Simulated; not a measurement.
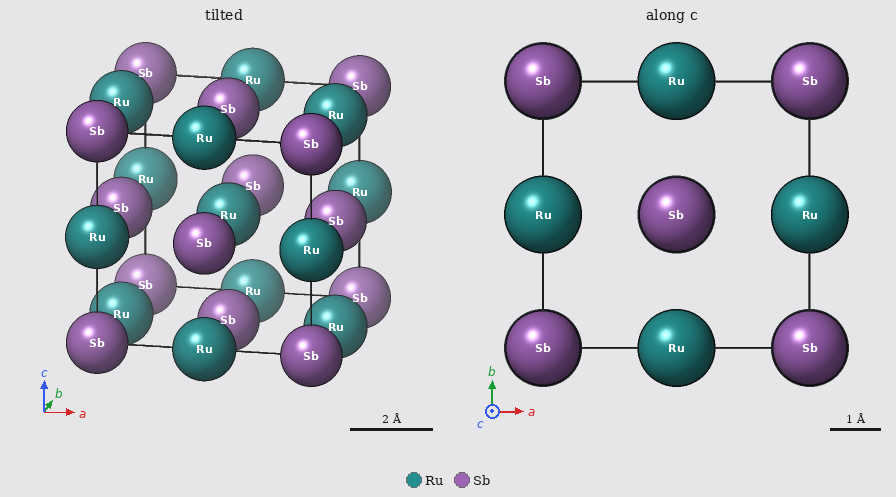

The figure gives a spheres-only picture of the atoms, viewed slightly off an axis and along the c axis. The edges of the conventional unit cell are marked.

SbRu, rock salt (NaCl type), space group Fm-3m (No. 225), a = 5.385 Å, b = 5.385 Å, c = 5.385 Å, α = 90.00°, β = 90.00°, γ = 90.00°. The structure was taken from a structure type filled with these elements by a generator (whether the compound takes this form wasn't checked). Earlier steps of the study, as a rule a relaxation of our own, may have changed the cell and positions, so they can lie some per cent off the listed ones. It was the input of a calculation with the program.

This one geometry was computed with an electronic-structure code (DFT, plane waves, PAW) at five levels of theory: PBE with spin-orbit coupling, PBE, PBEsol, LDA and r2SCAN.

Which level gives the highest pressure at this volume, and what does that say about its equilibrium volume?

Answer. Highest: PBE with spin-orbit coupling (0.3 GPa) and PBE (0.1 GPa), which points to the largest equilibrium volume. Lowest, with the smallest volume: LDA (-8.6 GPa). Levels within 0.5 GPa of each other can't be told apart.

How does the band gap change with the level of theory?

Answer. All levels give a metal.

Collect the results in a table.

Answer.
| level | cutoff (eV) | k-mesh of the run's cell | gap (eV) | pressure (GPa) |
| --- | --- | --- | --- | --- |
| PBE with spin-orbit coupling | 420 | 12×12×12 | metal | 0.3 |
| PBE | 420 | 12×12×12 | metal | 0.1 |
| PBEsol | 420 | 12×12×12 | metal | -5.6 |
| LDA | 420 | 12×12×12 | metal | -8.6 |
| r2SCAN | 500 | 12×12×12 | metal | -2.5 |

Gaps are taken on the k-mesh or band path of each run.

Wall-clock times with 2 atoms in the input: PBE single point, 1.7 s; LDA single point, 2.1 s; PBEsol single point, 2.1 s; r2SCAN single point, 5 s; PBE single point with spin-orbit coupling, 17 s. They ran on 2 threads of Arm Neoverse V1. Launch command: `dft run input.yaml --threads 2 --pin off --max-ram 2662MiB --backend cpu --events-out ev --progress --plain --runs-dir out`. Each time covers all that its run computed. The hosts were shared with other jobs. The program was a development build.
